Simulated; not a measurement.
# Geometry relaxation of SiC (part 1 of 3)

- system: SiC (P4/nmm, 4 atoms in the cell)
- method: DFT, r2SCAN, plane waves, PAW, spin-polarised

The structure was made by swapping elements on the sites of another compound; it need not be a known phase. Some settings of this run were made unusual or wrong on purpose. Figures and captions count atoms from 1; the log counts them from 0 in places.

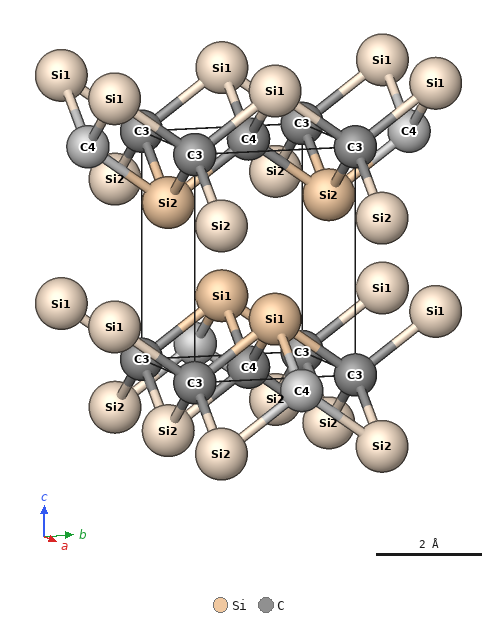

Fig. 1: The input geometry (ball-and-stick view of the cell of the calculation, seen slightly off an axis; neighbours outside the cell are drawn fainter; atoms are numbered from 1 in the order of the input). Near neighbours in the crystal (not all of them lie inside the picture): Si has 4 C at 1.99 Å; C has 4 Si at 1.99 Å.

Input
```yaml
crystal:
  lattice:
    - [3.2425150368, 0.0, 0.0]
    - [0.0, 3.2425150368, 0.0]
    - [0.0, 0.0, 4.4204824448]
  atoms:
    - { symbol: Si, position: [0.0, 0.5, 0.2614816524] }
    - { symbol: Si, position: [0.5, 0.0, 0.7385183476] }
    - { symbol: C, position: [0.0, 0.0, 0.0] }
    - { symbol: C, position: [0.5, 0.5, 0.0] }
basis:
  ecutwfc: 500
kpoints:
  mp_grid: { grid: [14, 14, 10] }
hamiltonian:
  xc: r2scan
scf:
  occupations: { method: gaussian, width: 0.1 }
  max_iter: 80
output:
  forces: true
  eigenvalues: true
  stress: true
relax:
  adjacent_minimum: "off"
  f_tol: 0.01
  max_steps: 80
  cell: { stress_tol: 0.05 }
magnetization:
  spin_polarized: true
  initial_magnetization: 1
```

Launched with:
```bash
dft run input.yaml --threads 1 --pin off --max-ram 3072MiB --backend cpu --events-out ev --progress --plain --runs-dir out
```

Output
```
The last accepted step is kept in [file] (removed where the run ends without a failure and the disk answers)
Engine: dft, aarch64-unknown-linux-gnu
Pseudopotentials: kind: paw
Pseudopotential: Si, paw, valence charge 4, recommended cutoff 500 eV (meta_gga), Si.paw
Pseudopotential: C, paw, valence charge 4, recommended cutoff 500 eV (meta_gga), C.paw
Functional definition: r2SCAN
  parameter k0 = 0.174
  parameter k1 = 0.065
  parameter a1 = 4.9479
  exchange = r2scan_x(k0 = k0, k1 = k1, a1 = a1)
  correlation = r2scan_c
Crystal: 4 atoms, lattice volume = 46.477 Å³
Basis set: ecut = 500 eV, 1181 PW (Γ), exchange–correlation on 96×96×144 points (64 copies of the dense FFT grid, shifted against one another)
Bands: 13, of which v1, the nominal top of the filled ones, is band 8 counted from 1 (7 counted from 0)
Symmetry: 16 space group operations
Space group: P4/nmm (ITA 129), of the structure as read, at distance tolerance 3.6e-5 Å
Magnetic group: BNS 129.411 (UNI 1071), of the structure as read, at distance tolerance 3.6e-5 Å
k-points: 216 of 1960
Non-local potential: Si, projectors of the file, l = 0: 2, l = 1: 2, l = 2: 2
Non-local potential: C, projectors of the file, l = 0: 2, l = 1: 2, l = 2: 1
PAW form: soft (Blöchl's): semilocal exchange-correlation on the pseudo side does not see the compensation charge
PAW frozen core: Si, regenerated for the run's functional (the file was generated under x = pbe(κ = 0.804, μ = 0.2195149727645171), c = pbe(β = 0.06672455060314922))
PAW frozen core: C, regenerated for the run's functional (the file was generated under x = pbe(κ = 0.804, μ = 0.2195149727645171), c = pbe(β = 0.06672455060314922))
PAW one-centre angular grid: Si, 302 points (default); XC on 160 Gauss nodes
PAW one-centre angular grid: C, 302 points (default); XC on 239 of its mesh's 2573 points in the sphere
Initial density: superposition of atomic densities (chi_scale 0.1, normalization cell)
Starting moments: Σ|m| = 1 μB on 4 of 4 sites
Initial wavefunctions: pseudopotential atomic-orbital guess
Functional: x = r2scan, c = r2scan; τ floored in thin density (d = 2e-4 eV/Å³)
SCF iter   1: F=—  HF=-1776.550967 eV  |F-HF|=—  |Δ(HF+E_count)|=         —  Δρ=4.86e-2 (↑4.86e-2 ↓4.54e-2)  dr2=7.64e0  dr2_τ=1.40e-1  dr2_m=1.47e-2  M=1.000 μB ∫|m|=1.000 μB  β_m=1.00  ethr=3.10e-3  ⟨swp⟩=5.7  Hψ=35482  notcnv=0
preconditioner: auto → none  [metal: Δε(μ)=0.003 eV  Ē_g=11.327 eV  σ=0.100 eV  W_gap=0.02  n_scr=6 (ndim 8)  ℏωp=21.8 eV  f_vac=0.000  D(μ)=1.72/eV (n_scr^D=14)  sad-step TF]
SCF iter   2: F=—  HF=-1775.900006 eV  |F-HF|=—  |Δ(HF+E_count)|=         —  Δρ=3.03e-2 (↑2.60e-2 ↓3.03e-2)  dr2=2.51e0  dr2_τ=1.22e-2  dr2_m=2.03e-2  M=0.417 μB ∫|m|=0.422 μB  β_m=0.30  ethr=3.10e-3  ⟨swp⟩=2.7  Hψ=14264  notcnv=0  defer=311
Mixer restart at iter 2: flushing history
SCF iter   3: F=—  HF=-1775.546851 eV  |F-HF|=—  |Δ(HF+E_count)|=   3.53e-1  Δρ=1.62e-2 (↑1.62e-2 ↓1.50e-2)  dr2=2.22e-1  dr2_τ=1.19e-2  dr2_m=2.56e-2  M=0.237 μB ∫|m|=0.248 μB  β_m=0.30  ethr=3.10e-3  ⟨swp⟩=3.1  Hψ=12229  notcnv=0  defer=341  κ⁻¹=1.0e0(r=1)
SCF iter   4: F=—  HF=-1775.591227 eV  |F-HF|=—  |Δ(HF+E_count)|=   4.44e-2  Δρ=1.17e-2 (↑1.13e-2 ↓1.17e-2)  dr2=9.55e-2  dr2_τ=4.13e-4  dr2_m=1.62e-2  M=0.192 μB ∫|m|=0.203 μB  β_m=0.30  ethr=1.39e-3  ⟨swp⟩=2.2  Hψ=10277  notcnv=0  defer=349  κ⁻¹=5.6e-3(r=2)
SCF iter   5: F=—  HF=-1775.637961 eV  |F-HF|=—  |Δ(HF+E_count)|=   4.67e-2  Δρ=5.11e-3 (↑5.10e-3 ↓5.11e-3)  dr2=2.40e-3  dr2_τ=5.81e-5  dr2_m=1.08e-2  M=0.145 μB ∫|m|=0.158 μB  β_m=0.30  ethr=5.97e-4  ⟨swp⟩=3.0  Hψ=10387  notcnv=0  defer=353  κ⁻¹=1.2e-4(r=3)
SCF iter   6: F=—  HF=-1775.646936 eV  |F-HF|=—  |Δ(HF+E_count)|=   8.97e-3  Δρ=4.32e-3 (↑4.32e-3 ↓4.07e-3)  dr2=4.81e-4  dr2_τ=4.77e-5  dr2_m=7.35e-3  M=0.110 μB ∫|m|=0.126 μB  β_m=0.30  ethr=1.50e-5  ⟨swp⟩=2.7  Hψ=8759  notcnv=0  defer=353  κ⁻¹=8.3e-5(r=4)
SCF iter   7: F=—  HF=-1775.653387 eV  |F-HF|=—  |Δ(HF+E_count)|=   6.45e-3  Δρ=3.38e-3 (↑3.36e-3 ↓3.38e-3)  dr2=3.73e-5  dr2_τ=2.61e-5  dr2_m=4.83e-3  M=0.087 μB ∫|m|=0.103 μB  β_m=0.30  ethr=3.01e-6  ⟨swp⟩=2.1  Hψ=8672  notcnv=0  defer=353  κ⁻¹=1.5e-6(r=5)
SCF iter   8: F=—  HF=-1775.657470 eV  |F-HF|=—  |Δ(HF+E_count)|=   4.08e-3  Δρ=2.72e-3 (↑2.70e-3 ↓2.72e-3)  dr2=5.16e-6  dr2_τ=1.67e-5  dr2_m=3.12e-3  M=0.070 μB ∫|m|=0.086 μB  β_m=0.43  ethr=2.33e-7  ⟨swp⟩=2.2  Hψ=9107  notcnv=0  defer=355
Mixer restart at iter 8: flushing history
spin-set hold released at iteration 8 (site moments contracting): the magnetisation degrees of freedom join the quasi-Newton model from the next iteration; the mixer history was flushed
SCF iter   9: F=—  HF=-1775.661009 eV  |F-HF|=—  |Δ(HF+E_count)|=   3.54e-3  Δρ=1.95e-3 (↑1.93e-3 ↓1.95e-3)  dr2=5.92e-6  dr2_τ=1.23e-5  dr2_m=1.60e-3  M=0.052 μB ∫|m|=0.067 μB  β_m=0.30  ethr=3.23e-8  ⟨swp⟩=3.0  Hψ=12156  notcnv=0  defer=355  κ⁻¹=1.0e0(r=1)
SCF iter  10: F=—  HF=-1775.664612 eV  |F-HF|=—  |Δ(HF+E_count)|=   3.60e-3  Δρ=3.02e-4 (↑2.69e-4 ↓3.02e-4)  dr2=5.52e-6  dr2_τ=4.67e-7  dr2_m=3.44e-5  M=0.006 μB ∫|m|=0.018 μB  β_m=0.30  ethr=3.23e-8  ⟨swp⟩=4.1  Hψ=13771  notcnv=0  defer=355  κ⁻¹=2.6e-3(r=2)
SCF iter  11: F=—  HF=-1775.664677 eV  |F-HF|=—  |Δ(HF+E_count)|=   6.49e-5  Δρ=2.40e-4 (↑2.36e-4 ↓2.40e-4)  dr2=1.80e-7  dr2_τ=2.84e-7  dr2_m=2.41e-5  M=0.005 μB ∫|m|=0.015 μB  β_m=0.30  ethr=3.23e-8  ⟨swp⟩=2.0  Hψ=8999  notcnv=0  defer=352  κ⁻¹=1.0e-3(r=3)
SCF iter  12: F=—  HF=-1775.664802 eV  |F-HF|=—  |Δ(HF+E_count)|=   1.25e-4  Δρ=1.13e-4 (↑1.13e-4 ↓9.18e-5)  dr2=1.79e-6  dr2_τ=6.14e-8  dr2_m=4.33e-6  M=0.001 μB ∫|m|=0.006 μB  β_m=0.30  ethr=6.25e-10  ⟨swp⟩=11.7  Hψ=41398  notcnv=0  κ⁻¹=2.6e-4(r=4)
SCF iter  13: F=—  HF=-1775.664821 eV  |F-HF|=—  |Δ(HF+E_count)|=   1.90e-5  Δρ=4.41e-5 (↑4.41e-5 ↓4.22e-5)  dr2=1.62e-8  dr2_τ=3.54e-9  dr2_m=7.88e-7  M=-0.000 μB ∫|m|=0.001 μB  β_m=0.30  ethr=6.25e-10  ⟨swp⟩=4.6  Hψ=33902  notcnv=0  κ⁻¹=4.9e-5(r=5)
SCF iter  14: F=—  HF=-1775.664823 eV  |F-HF|=—  |Δ(HF+E_count)|=   1.83e-6  Δρ=2.72e-5 (↑2.65e-5 ↓2.72e-5)  dr2=3.10e-8  dr2_τ=1.20e-9  dr2_m=3.02e-7  M=-0.000 μB ∫|m|=0.001 μB  β_m=0.30  ethr=1.02e-10  ⟨swp⟩=6.0  Hψ=27605  notcnv=0  κ⁻¹=2.9e-5(r=6)
SCF iter  15: F=—  HF=-1775.664824 eV  |F-HF|=—  |Δ(HF+E_count)|=   1.35e-6  Δρ=3.13e-6 (↑3.13e-6 ↓2.49e-6)  dr2=9.30e-10  dr2_τ=4.69e-11  dr2_m=3.15e-9  M=-0.000 μB ∫|m|=0.000 μB  β_m=0.30  ethr=1.02e-10  ⟨swp⟩=6.1  Hψ=27989  notcnv=0  κ⁻¹=1.2e-7(r=7)
SCF iter  16: F=—  HF=-1775.664824 eV  |F-HF|=—  |Δ(HF+E_count)|=   4.37e-8  Δρ=1.02e-6 (↑1.02e-6 ↓8.38e-7)  dr2=6.57e-11  dr2_τ=5.50e-12  dr2_m=3.53e-10  M=-0.000 μB ∫|m|=0.000 μB  β_m=0.30  ethr=5.81e-12  ⟨swp⟩=3.7  Hψ=14956  notcnv=0  κ⁻¹=4.4e-8(r=8)
SCF iter  17: F=—  HF=-1775.664824 eV  |F-HF|=—  |Δ(HF+E_count)|=   1.16e-9  Δρ=3.44e-7 (↑3.44e-7 ↓2.93e-7)  dr2=2.67e-11  dr2_τ=3.87e-13  dr2_m=3.70e-11  M=-0.000 μB ∫|m|=0.000 μB  β_m=0.30  ethr=1.00e-12  ⟨swp⟩=3.0  Hψ=14199  notcnv=0  κ⁻¹=6.8e-9(r=8)
SCF iter  18: F=-1775.664824 eV  HF=-1775.664824 eV  |F-HF|=5.30e-11  |Δ(HF+E_count)|=  5.93e-10  Δρ=9.66e-8 (↑9.66e-8 ↓8.54e-8)  dr2=5.94e-13  dr2_τ=3.64e-14  dr2_m=3.40e-12  M=-0.000 μB ∫|m|=0.000 μB  ethr=1.00e-12  ⟨swp⟩=2.5  Hψ=11100  notcnv=0
WARN: the starting moments were not kept: the SCF closed with an absolute magnetisation of 3.7e-6 μB, where they sum to 1 μB in size (4 sites). That is at most 0.1 of that sum. Measured as dr2_m measures the in/out step, that magnetisation stands 1.3e-12 eV from none, at or under the dr2_threshold of 1.0e-7 eV: it is no larger than a step whose dr2_m would equal this threshold. The system may hold no moment; this SCF shows only that its start led to no more than that. To try another start: raise the starting moments (crystal.atoms[].spin, magnetization.per_species, magnetization.initial_magnetization, or on a non-collinear deck that types none of these the spinor_matrix: blocks that start its atoms; where the total moment is fixed, keep their sum and leave initial_magnetization as it is; typed ones take the place of any that the run laid by itself, positive ones on a crystal's lanthanoids without a Hubbard term where scf.initial_density.shell_occupations: [] is typed) or, if the notice of its spin-set hold's release reads "site moments contracting" or "site moments show no strong build", lengthen the hold (scf.mixing.spin_hold: { on: { confirm: 4 } }). Each may lead to a state that holds a moment. A second SCF, from the converged charge density, with the starting moments and any scf.initial_density.shell_occupations laid on it anew, would have followed, and was not run: the deck does not ask for one (magnetization.retry_lost_moments is false, the default). To let it run, set magnetization.retry_lost_moments: true and run the deck again, where that key's refused combinations let it; where memory then withholds it, that run's warning says so.
SCF 1 converged in 18 iterations: F = -1775.664824 eV  dr2 = 5.94e-13
  greatest PAW one-centre occupation: 0.716 electrons in one spin orbital (limit 2), on the C atom at site 3 (counted from 0), in its partial waves of l = 0
relax step   1: F+E_penalty+E_count = -1775.66482439 eV  Δ(F+E_penalty+E_count) = +0.000e0 eV  max|allowed force component| = 2.495e-1 eV/Å  Δτ_max = 0.0000 Å  P = -0.158 GPa  Ω = 46.477 Å³  (18 SCF iters, dr2 threshold 1.00e-7 eV, accepted)
Crystal: 4 atoms, lattice volume = 46.333 Å³
Initial density: handed on by an earlier stage of this run
Starting moments: Σ|m| = 1 μB on 4 of 4 sites; this step starts from the density that it was given
Initial wavefunctions: those handed on with the density
iter 1 solved again at ethr=7.36e-6 eV; its pass at ethr=3.10e-3 eV (dr2=1.18e-3 eV) is discarded
SCF iter   1: F=—  HF=-1775.677507 eV  |F-HF|=—  |Δ(HF+E_count)|=         —  Δρ=8.49e-4 (↑8.49e-4 ↓7.80e-4)  dr2=1.13e-3  dr2_τ=8.69e-5  dr2_m=2.99e-6  M=0.000 μB ∫|m|=0.002 μB  β_m=0.33  ethr=7.36e-6  ⟨swp⟩=1.7  Hψ=39628  notcnv=0
preconditioner: auto → none  [metal: Δε(μ)=0.006 eV  Ē_g=10.936 eV  σ=0.100 eV  W_gap=0.03  n_scr=6 (ndim 8)  ℏωp=21.8 eV  f_vac=0.000  D(μ)=0.73/eV (n_scr^D=2)]
SCF iter   2: F=—  HF=-1775.677652 eV  |F-HF|=—  |Δ(HF+E_count)|=   1.45e-4  Δρ=5.80e-4 (↑5.80e-4 ↓5.37e-4)  dr2=3.31e-4  dr2_τ=2.45e-6  dr2_m=1.64e-6  M=0.000 μB ∫|m|=0.002 μB  β_m=0.34  ethr=7.08e-6  ⟨swp⟩=2.1  Hψ=8180  notcnv=0  κ⁻¹=1.0e0(r=1)
SCF iter   3: F=—  HF=-1775.677733 eV  |F-HF|=—  |Δ(HF+E_count)|=   8.05e-5  Δρ=3.90e-4 (↑3.90e-4 ↓3.53e-4)  dr2=1.38e-4  dr2_τ=4.26e-7  dr2_m=8.33e-7  M=0.000 μB ∫|m|=0.001 μB  β_m=0.35  ethr=2.07e-6  ⟨swp⟩=1.0  Hψ=5616  notcnv=0  κ⁻¹=7.1e-2(r=2)
SCF iter   4: F=—  HF=-1775.677823 eV  |F-HF|=—  |Δ(HF+E_count)|=   9.01e-5  Δρ=8.76e-5 (↑8.76e-5 ↓6.93e-5)  dr2=5.14e-6  dr2_τ=1.98e-8  dr2_m=9.11e-8  M=0.000 μB ∫|m|=0.001 μB  β_m=0.30  ethr=8.60e-7  ⟨swp⟩=2.6  Hψ=9314  notcnv=0  κ⁻¹=4.4e-3(r=3)
SCF iter   5: F=—  HF=-1775.677827 eV  |F-HF|=—  |Δ(HF+E_count)|=   3.95e-6  Δρ=4.36e-5 (↑4.36e-5 ↓3.24e-5)  dr2=1.38e-6  dr2_τ=4.63e-9  dr2_m=3.88e-8  M=-0.000 μB ∫|m|=0.000 μB  β_m=0.38  ethr=3.21e-8  ⟨swp⟩=2.1  Hψ=8367  notcnv=0  κ⁻¹=9.5e-4(r=4)
SCF iter   6: F=—  HF=-1775.677827 eV  |F-HF|=—  |Δ(HF+E_count)|=   7.62e-7  Δρ=8.15e-6 (↑8.15e-6 ↓4.84e-6)  dr2=3.29e-8  dr2_τ=9.42e-11  dr2_m=7.22e-9  M=-0.000 μB ∫|m|=0.000 μB  β_m=0.46  ethr=2.50e-9  ⟨swp⟩=5.3  Hψ=27376  notcnv=0  κ⁻¹=7.2e-6(r=5)
SCF iter   7: F=—  HF=-1775.677827 eV  |F-HF|=—  |Δ(HF+E_count)|=   3.41e-8  Δρ=1.85e-6 (↑1.85e-6 ↓1.79e-6)  dr2=1.05e-9  dr2_τ=1.55e-11  dr2_m=1.04e-9  M=-0.000 μB ∫|m|=0.000 μB  β_m=0.88  ethr=2.06e-10  ⟨swp⟩=3.7  Hψ=14828  notcnv=0  κ⁻¹=1.6e-6(r=6)
SCF iter   8: F=—  HF=-1775.677827 eV  |F-HF|=—  |Δ(HF+E_count)|=   5.65e-9  Δρ=8.63e-7 (↑4.57e-7 ↓8.63e-7)  dr2=1.74e-10  dr2_τ=1.71e-12  dr2_m=1.25e-10  M=-0.000 μB ∫|m|=0.000 μB  β_m=0.57  ethr=6.56e-12  ⟨swp⟩=3.0  Hψ=13442  notcnv=0  κ⁻¹=2.9e-7(r=7)
SCF iter   9: F=-1775.677827 eV  HF=-1775.677827 eV  |F-HF|=1.76e-10  |Δ(HF+E_count)|=  9.41e-10  Δρ=1.81e-7 (↑1.81e-7 ↓1.70e-7)  dr2=2.74e-11  dr2_τ=1.71e-13  dr2_m=1.47e-12  M=-0.000 μB ∫|m|=0.000 μB  ethr=1.09e-12  ⟨swp⟩=3.0  Hψ=12194  notcnv=0
the starting moments were not kept: the SCF closed with an absolute magnetisation of 3.6e-6 μB, where they sum to 1 μB in size (4 sites). That is at most 0.1 of that sum. Measured as dr2_m measures the in/out step, that magnetisation stands 2.3e-12 eV from none, at or under the dr2_threshold of 4.0e-7 eV: it is no larger than a step whose dr2_m would equal this threshold.
SCF 2 converged in 9 iterations: F = -1775.677827 eV  dr2 = 2.74e-11
  greatest PAW one-centre occupation: 0.715 electrons in one spin orbital (limit 2), on the C atom at site 3 (counted from 0), in its partial waves of l = 0
relax step   2: F+E_penalty+E_count = -1775.67782742 eV  Δ(F+E_penalty+E_count) = -1.300e-2 eV  max|allowed force component| = 2.090e-1 eV/Å  Δτ_max = 0.0047 Å  P = -0.378 GPa  Ω = 46.333 Å³  energy of the carried Pulay correction = +1.529e-5 eV  (9 SCF iters, dr2 threshold 4.00e-7 eV, accepted)
Crystal: 4 atoms, lattice volume = 45.291 Å³
Basis set: ecut = 500 eV, 1141 PW (Γ), exchange–correlation on 96×96×144 points (64 copies of the dense FFT grid, shifted against one another)
iter 1 solved again at ethr=8.91e-6 eV; its pass at ethr=3.10e-3 eV (dr2=1.43e-3 eV) is discarded
```

Timing: the run behind this (4 atoms in its input) took 4 min of wall time on one thread of Arm Neoverse V2, with a peak memory of 0.63 GiB. The host was shared, so the time is rough. The program was a development build.
